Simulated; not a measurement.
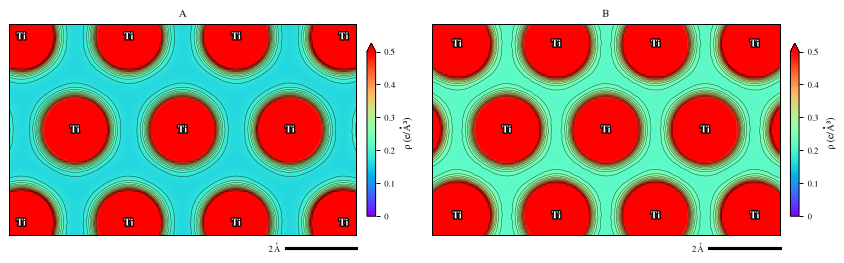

Ti. The valence electron density of two cells that differ in size, on the (010) plane of each (indices in the axes of the calculation cell), at one length scale and on one colour scale; one has 15.7 and the other 19.9 Å³ an atom.

The calculation used an electronic-structure code, DFT, revPBE, plane waves (420 eV) with PAW, scalar-relativistic.

Core electrons are frozen (PAW), and the valence fields are smoothed inside the atomic spheres.

### Which is the denser cell? Describe the effect of the change.

Panel B is the smaller cell, by 21 % in volume. From the larger cell to the smaller, the shortest Ti–Ti contact goes from 3.04 to 2.81 Å, and the density at its midpoint from 0.16 to 0.22 e/Å³; the pressure goes from −9 to 16 GPa.

Of two timed runs behind this (revPBE equation of state), the shorter took 0.88 s of wall time and the longer 0.98 s, on 2 threads (processor not recorded). The program was a development build.
